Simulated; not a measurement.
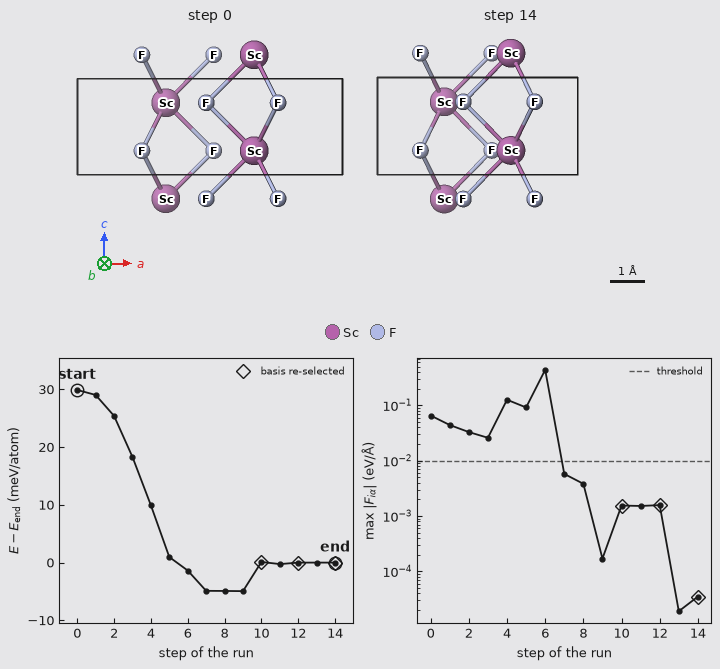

First and last geometry of a relaxation of a crystal of ScF3 (built on the TiPt3-194 type type), with the history of the run. A ball-and-stick model of the cell of the calculation, seen along the b axis.

Method: DFT, r2SCAN+rVV10, plane waves, PAW. (plane-wave cutoff 500 eV; k-point mesh 6 × 6 × 8; occupations fermi dirac; smearing width 0.03 eV; no spin polarisation; cell and atoms relaxed; force threshold 0.01 eV/Å; at most 120 steps)

> Read the history and describe the run.

It converged. The largest moves relative to the cell, 0.34 Å, are those of F atoms. Sc stays in place. The volume changes by −42.2 %, with a = b 9.174 → 6.930 Å (−24.5 %), c 2.877 → 2.916 Å (+1.4 %). Some distances before and after: Sc–Sc 2.877 → 2.916 Å, F–Sc 2.032 → 2.040 Å. The space group stays P6_3/mmc (No. 194). The energy falls by 29.9 meV per atom in 11 accepted moves (14 points after the start). Largest force component: 0.065 eV/Å at the start, under 0.0001 eV/Å at the end. Pressure: 0.27 GPa at the start and 0.00 GPa at the end. At 3 points the geometry stayed and the basis and grid were re-selected for the new cell (energy shift of 5.1 meV per atom at most each time).

| step | E − E(0), meV/atom | largest force component, eV/Å | pressure, GPa | volume, Å³/atom | note |
| --- | --- | --- | --- | --- | --- |
| 0 | 0.00 | 0.0653 | 0.27 | 26.210 |  |
| 1 | -0.87 | 0.0440 | 0.00 | 25.926 |  |
| 2 | -4.49 | 0.0328 | -0.70 | 24.155 |  |
| 3 | -11.61 | 0.0259 | -0.65 | 21.769 |  |
| 4 | -19.98 | 0.1260 | -0.21 | 19.507 |  |
| 5 | -28.94 | 0.0914 | 0.54 | 17.207 |  |
| 6 | -31.27 | 0.4373 | 2.61 | 15.326 |  |
| 7 | -34.79 | 0.0058 | -0.02 | 15.474 |  |
| 8 | -34.81 | 0.0038 | -0.02 | 15.459 |  |
| 9 | -34.84 | 0.0002 | 0.00 | 15.433 |  |
| 10 | -29.79 | 0.0015 | -0.09 | 15.433 | same geometry, new basis |
| 11 | -30.15 | 0.0015 | 0.01 | 15.146 |  |
| 12 | -29.90 | 0.0016 | 0.03 | 15.146 | same geometry, new basis |
| 13 | -29.90 | 0.0000 | 0.00 | 15.156 |  |
| 14 | -29.90 | 0.0000 | 0.00 | 15.156 | same geometry, new basis |

Cost: the r2SCAN+rVV10 relaxation behind this (8 atoms in its input) took 2.1 min on 4 threads of Arm Neoverse V2, with a peak memory of 1.3 GiB. Launch command: `dft run input.yaml --threads 4 --pin off --max-ram 4608MiB --backend cpu --events-out ev --progress --plain --runs-dir out`. The host was shared, and the program was a development build.
